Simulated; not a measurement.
**TaN: single-point calculation (part 2 of 2)**

Continued. System: TaN (2 atoms in the cell). Method: DFT r2SCAN+U, scalar-relativistic, plane waves, PAW, Ueff = 1 eV on Ta atom 1 d, spin-polarised; cutoff 500 eV, 7×7×7 k-mesh, Gaussian smearing of 0.05 eV, collinear spins. The structure was built on a prototype by a generator; it need not be a known phase. It belongs to a series of runs on one base structure; here: from atoms, default search.

Geometry of the input (Å; fractional positions):
```
2.7323  0.0000  0.0000
0.0000  2.7323  0.0000
0.0000  0.0000  2.7323
Ta 0.0000  0.0000  0.0000
N  0.5000  0.5000  0.5000
```

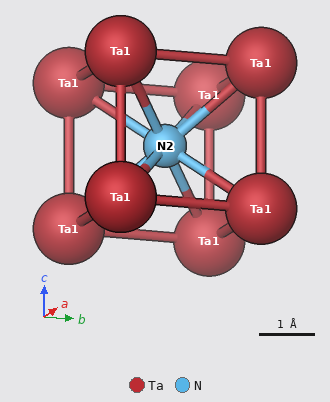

**Figure 1.** The structure (ball-and-stick view of the cell of the calculation, seen at an oblique angle; atoms are numbered from 1 in the order of the input). An atom can appear more than once, as a periodic image.

Log, continued:
```
SCF iter   1: F=-10328.360907 eV  HF=-10326.772424 eV  |F-HF|=1.59e0  |Δ(HF+E_count)|=         —  Δρ=7.41e-2 (↑7.41e-2 ↓7.04e-2)  dr2=1.73e-1  dr2_τ=1.30e-1  dr2_m=8.44e-1  M=0.674 μB ∫|m|=1.105 μB  β_m=0.39  ethr=9.62e-4  ⟨swp⟩=1.0  Hψ=37586  notcnv=0
preconditioner: auto → none  [metal: Δε(μ)=0.054 eV  Ē_g=13.924 eV  σ=0.050 eV  W_gap=0.46  n_scr=6 (ndim 8)  ℏωp=26.0 eV  f_vac=0.000  D(μ)=0.94/eV (n_scr^D=6)  sad-step TF]
SCF iter   2: F=-10328.832180 eV  HF=-10327.705510 eV  |F-HF|=1.13e0  |Δ(HF+E_count)|=   9.33e-1  Δρ=5.99e-2 (↑5.99e-2 ↓5.82e-2)  dr2=1.51e-1  dr2_τ=6.72e-3  dr2_m=5.46e-1  M=0.247 μB ∫|m|=0.686 μB  β_m=0.30  ethr=9.62e-4  ⟨swp⟩=2.5  Hψ=9389  notcnv=0  κ⁻¹=1.0e0(r=1)
SCF iter   3: F=-10328.944863 eV  HF=-10328.809106 eV  |F-HF|=1.36e-1  |Δ(HF+E_count)|=         —  Δρ=1.79e-2 (↑1.38e-2 ↓1.79e-2)  dr2=3.60e-2  dr2_τ=1.36e-2  dr2_m=2.62e-2  M=0.216 μB ∫|m|=0.472 μB  β_m=0.57  ethr=8.41e-4  ⟨swp⟩=2.6  Hψ=10862  notcnv=0  defer=189
Mixer restart at iter 3: flushing history
SCF iter   4: F=-10328.973020 eV  HF=-10328.925700 eV  |F-HF|=4.73e-2  |Δ(HF+E_count)|=   1.17e-1  Δρ=1.12e-2 (↑1.12e-2 ↓1.06e-2)  dr2=1.20e-2  dr2_τ=6.60e-4  dr2_m=1.32e-2  M=0.216 μB ∫|m|=0.382 μB  β_m=1.00  ethr=2.00e-4  ⟨swp⟩=2.1  Hψ=9201  notcnv=0  defer=421  κ⁻¹=1.0e0(r=1)
SCF iter   5: F=-10328.985116 eV  HF=-10328.967544 eV  |F-HF|=1.76e-2  |Δ(HF+E_count)|=   4.18e-2  Δρ=5.37e-3 (↑5.37e-3 ↓5.31e-3)  dr2=4.74e-3  dr2_τ=3.25e-4  dr2_m=1.76e-3  M=0.209 μB ∫|m|=0.278 μB  β_m=0.42  ethr=6.66e-5  ⟨swp⟩=2.4  Hψ=9690  notcnv=0  defer=486  κ⁻¹=2.2e-1(r=2)
SCF iter   6: F=-10328.988579 eV  HF=-10328.982354 eV  |F-HF|=6.23e-3  |Δ(HF+E_count)|=   1.48e-2  Δρ=2.37e-3 (↑2.05e-3 ↓2.37e-3)  dr2=4.95e-4  dr2_τ=2.90e-5  dr2_m=5.48e-4  M=0.193 μB ∫|m|=0.193 μB  β_m=1.00  ethr=2.63e-5  ⟨swp⟩=2.2  Hψ=9763  notcnv=0  defer=486  κ⁻¹=1.7e-2(r=3)
SCF iter   7: F=-10328.988898 eV  HF=-10328.988230 eV  |F-HF|=6.68e-4  |Δ(HF+E_count)|=   5.88e-3  Δρ=6.93e-4 (↑6.93e-4 ↓5.96e-4)  dr2=4.34e-5  dr2_τ=6.41e-6  dr2_m=4.66e-5  M=0.193 μB ∫|m|=0.194 μB  β_m=1.00  ethr=2.75e-6  ⟨swp⟩=2.4  Hψ=8016  notcnv=0  defer=486  κ⁻¹=5.6e-3(r=4)
SCF iter   8: F=-10328.988946 eV  HF=-10328.988903 eV  |F-HF|=4.28e-5  |Δ(HF+E_count)|=   6.73e-4  Δρ=9.09e-5 (↑9.09e-5 ↓7.60e-5)  dr2=1.07e-6  dr2_τ=1.04e-7  dr2_m=5.70e-7  M=0.194 μB ∫|m|=0.194 μB  β_m=1.00  ethr=2.41e-7  ⟨swp⟩=3.0  Hψ=7808  notcnv=0  defer=486  κ⁻¹=5.7e-4(r=5)
SCF iter   9: F=-10328.988949 eV  HF=-10328.988935 eV  |F-HF|=1.41e-5  |Δ(HF+E_count)|=   3.13e-5  Δρ=3.53e-5 (↑3.44e-5 ↓3.53e-5)  dr2=2.89e-7  dr2_τ=1.65e-8  dr2_m=1.22e-8  M=0.194 μB ∫|m|=0.194 μB  β_m=1.00  ethr=5.95e-9  ⟨swp⟩=2.1  Hψ=7466  notcnv=0  defer=486  κ⁻¹=1.2e-5(r=6)
SCF iter  10: F=-10328.988949 eV  HF=-10328.988945 eV  |F-HF|=4.11e-6  |Δ(HF+E_count)|=   1.07e-5  Δρ=2.09e-5 (↑2.09e-5 ↓1.96e-5)  dr2=9.14e-8  dr2_τ=5.46e-9  dr2_m=6.46e-9  M=0.194 μB ∫|m|=0.194 μB  β_m=1.00  ethr=5.56e-10  ⟨swp⟩=13.5  Hψ=35652  notcnv=0  κ⁻¹=1.1e-6(r=7)
iter 11 did not close the SCF: its close was put off for a magnetic moment that had not settled (scf_convergence_deferred on its scf_iter line)
SCF iter  11: F=-10328.988950 eV  HF=-10328.988950 eV  |F-HF|=2.00e-8  |Δ(HF+E_count)|=   4.34e-6  Δρ=3.69e-6 (↑2.45e-6 ↓3.69e-6)  dr2=1.24e-9  dr2_τ=1.47e-10  dr2_m=8.97e-10  M=0.194 μB ∫|m|=0.194 μB  β_m=1.00  ethr=5.08e-10  ⟨swp⟩=9.9  Hψ=32804  notcnv=0  κ⁻¹=3.4e-8(r=8)
SCF iter  12: F=-10328.988950 eV  HF=-10328.988950 eV  |F-HF|=1.46e-9  |Δ(HF+E_count)|=   2.02e-8  Δρ=1.35e-6 (↑1.16e-6 ↓1.35e-6)  dr2=3.51e-10  dr2_τ=2.09e-11  dr2_m=2.10e-11  M=0.194 μB ∫|m|=0.194 μB  ethr=6.87e-12  ⟨swp⟩=4.7  Hψ=23956  notcnv=0
SCF 2 converged in 12 iterations: F = -10328.988950 eV  dr2 = 3.51e-10
this state was not tested for a lower state beside it, because the mixer in use, unlike msr1, does not test its closes by its own steps (another_mixer; see scf.mixing.algorithm and scf.lower_state_search)
SCF converged after 17 iterations
Magnetization: 0.1937 μB (9.0968 up, 8.9032 down)
Absolute magnetization: 0.1942 μB (∫|ρ↑−ρ↓|, with the PAW one-centre terms)
Spin contamination: 0.0002 ħ² per cell (⟨S²⟩ above its minimum at these occupations)
Per-site moments (μB) at R_I (Å): [(0.11264293393561112, 0.9760772465794253), (0.007170311269932744, 0.9760772465794253)]
Free energy (F): -10328.988950 eV
Harris-Foulkes:  -10328.988950 eV  (|F-HF|=7.39e-10)
Internal energy: -10328.988611 eV  (E = F + TS)
E sigma→0 (E₀):  -10328.988780 eV
Entropy (-TS):   -0.000338 eV (-0.169 meV/atom)
Fermi energy:    22.487263 eV
--- Per-component energies (eV) ---
  E_band       = -41.499988
  E_kinetic    = 503.002328
  E_local      = -526.919000  (includes V_loc(G=0)·N_el)
  E_nonlocal   = 60.406002
  E_hartree    = 177.742148
  E_xc         = -266.121620
  E_vxc        = -309.031995  (∫ρ·V_xc dr)
  E_hubbard    = 1.058458  (on-site DFT+U / exact-exchange correction)
  E_vhub       = 0.233435  (the Hubbard potential's part of the band-sum identity)
  E_paw        = -8552.223943  (= ΣΔE_a)
  E_vpaw       = -140.577350  (= ΣTr[D̂ρ^β])
  E_aug_tail   = 0.000125  (compensation charges beyond the density's cutoff)
  E_vtau       = 15.902042  (kinetic-family band-sum trace: ∫τ·v_τ [+ j·A + Jᵃ·Aᵃ] dr)
  E_ewald      = -1725.147264
  E_core_change = -0.785845  (= ΣΔE_core)
  E_smearing   = -0.000338  (= −TS)
  E_closure    = 0.000000  (closes the sum)
  Σ components = -10328.988950   (vs F -10328.988950, Δ=0.00e0)
--- Forces (eV/Å), atoms counted from 1 ---
  atom   1  Ta    -0.00000000     0.00000000     0.00000000
  atom   2  N      0.00000000    -0.00000000    -0.00000000
  max |Σ_I F_I| component: 9.20e-31 eV/Å
--- Stress (GPa, compression-positive) ---
        2.747614       0.000000      -0.000000
        0.000000       2.747614       0.000000
        0.000000       0.000000       2.747614
  P = ⅓ Tr σ = 2.7476 GPa (27.476 kbar)
--- Band table (eV; the first three rows and the last of 40) ---
  k-point 0 ↑: bands = ["-49.0233", "-14.3629", "-14.3629", "-14.3629", "2.7524", "16.6934", "16.6934", "19.3025", "19.3025", "19.3025", "24.8911", "26.5719", "26.5719", "26.5719"]
  k-point 1 ↑: bands = ["-49.0046", "-14.6495", "-14.3384", "-14.3384", "3.1711", "16.0525", "16.8865", "18.9093", "18.9093", "19.5852", "26.1397", "26.6796", "26.7903", "26.7903"]
  k-point 2 ↑: bands = ["-48.9637", "-15.2526", "-14.2831", "-14.2831", "4.2134", "13.8510", "17.3608", "18.0939", "18.0939", "22.1886", "26.9320", "27.3381", "27.3381", "28.2033"]
  k-point 19 ↓: bands = ["-48.6675", "-15.1675", "-15.1545", "-15.1545", "6.5505", "13.1467", "13.1467", "13.8168", "26.8566", "27.0867", "27.0867", "28.8311", "28.8311", "31.3193"]
Occupation matrices written to [file]
--- Löwdin populations: 2 sites ---
  site symbol       q [e]    m [muB]
     0     Ta     12.1571     0.1873
     1      N      5.7744     0.0033
  spilling = 0.003803 (of n_electrons = 18.000000)
--- Occupation matrices: 1 shell (run DFT+U table (all-electron-ortho-atomic); ε = 7.32e-4) ---
  Ta0 d_5D: site group Oh (m-3m)
  Ta0 d_5D up     Tr n = 1.9747  λ = 0.257 0.257 0.257 0.601 0.601  [3× xz 0.33 (T2g 1.00) T2g(1.00) | 2× z2 0.50 (Eg 1.00) Eg(1.00)]
  Ta0 d_5D dn     Tr n = 1.7923  λ = 0.251 0.251 0.251 0.519 0.519  [3× xz 0.33 (T2g 1.00) T2g(1.00) | 2× z2 0.50 (Eg 1.00) Eg(1.00)]
  Tr n, λ and their labels are of the run-group-symmetrised matrices; stabiliser: 48 of 96 elements of G0×{1,Θ} (closed), max defect 1.4e-15 at τ = 1.6e-4
```

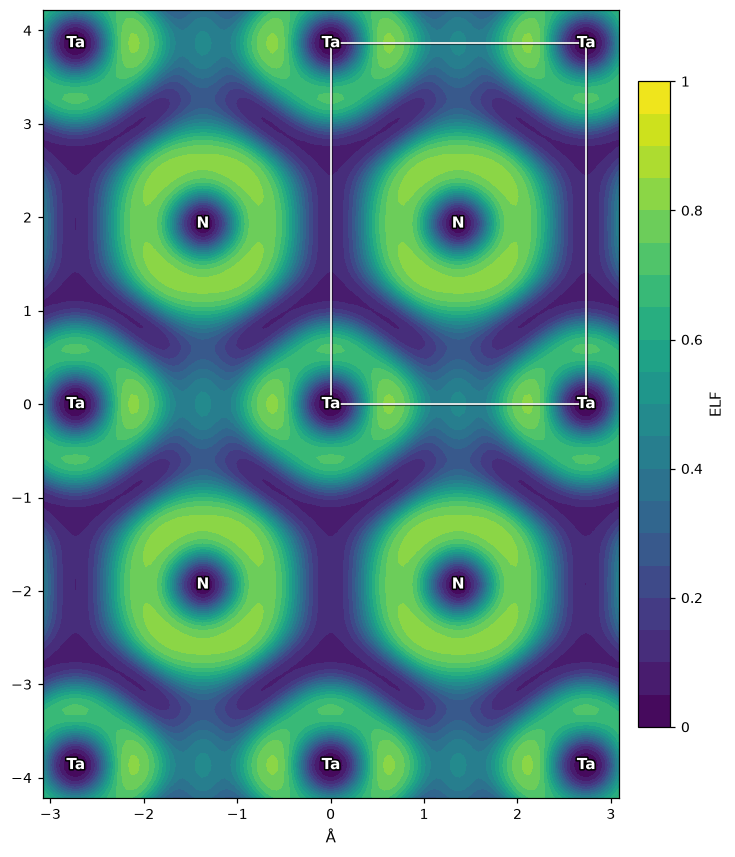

**Figure 2.** ELF on the (11̄0) plane of the conventional cell. Ta–N (2.37 Å): the ELF is about 0.15 at the midpoint; a polar contact without a shared pair, in a metal. Ta–Ta (2.73 Å): the ELF is about 0.45 at the midpoint (no shared electron pair). The strong features right at Ta lie inside the PAW spheres (semicore, d or f shells) and say nothing about bonding. In a PAW calculation such maps are meaningful between the atoms, not at the nuclei.

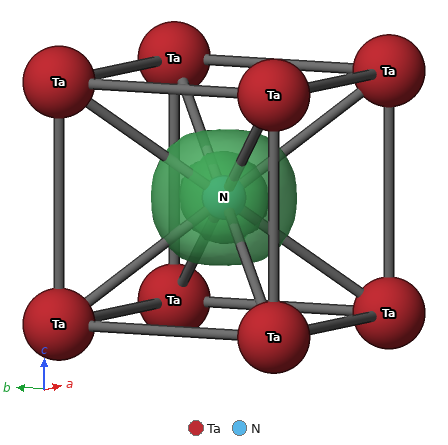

**Figure 3.** Isosurface of the electron localisation function at 0.75 (green), seen at an oblique angle. Only the valence region is drawn (cores and ρ < 0.01 e/Å³ removed). Sticks mark near contacts. The outline is the cell set on symmetry axes. Values along some short contacts: Ta–N (2.37 Å): the ELF is about 0.15 at the midpoint; a polar contact without a shared pair, in a metal. Ta–Ta (2.73 Å): the ELF is about 0.45 at the midpoint; no localised pair between them.

Summary:

| quantity | value |
| --- | --- |
| outcome | converged |
| space group (tolerance 0.01 Å) | Pm-3m (221) |
| electrons treated | 18 |
| free energy | −10328.9889 eV |
| Fermi energy | 22.487 eV |
| gap on the k-point mesh | none (metallic) |
| net moment of the cell | 0.19 μB |
| integrated absolute moment | 0.19 μB |
| pressure | 2.75 GPa |
| largest force (length of the vector) | under 0.001 eV/Å |
| wall time | 8.9 s (CPU time 17 s) |
| peak memory | 0.55 GiB |

Remarks:

Warnings of the run: no lower state was ruled out. Spin–orbit coupling is left out, which matters for Ta.

Hardware: 2 threads of AMD EPYC 9R45 (Zen 5). The host was shared with other jobs. The program was a development build.
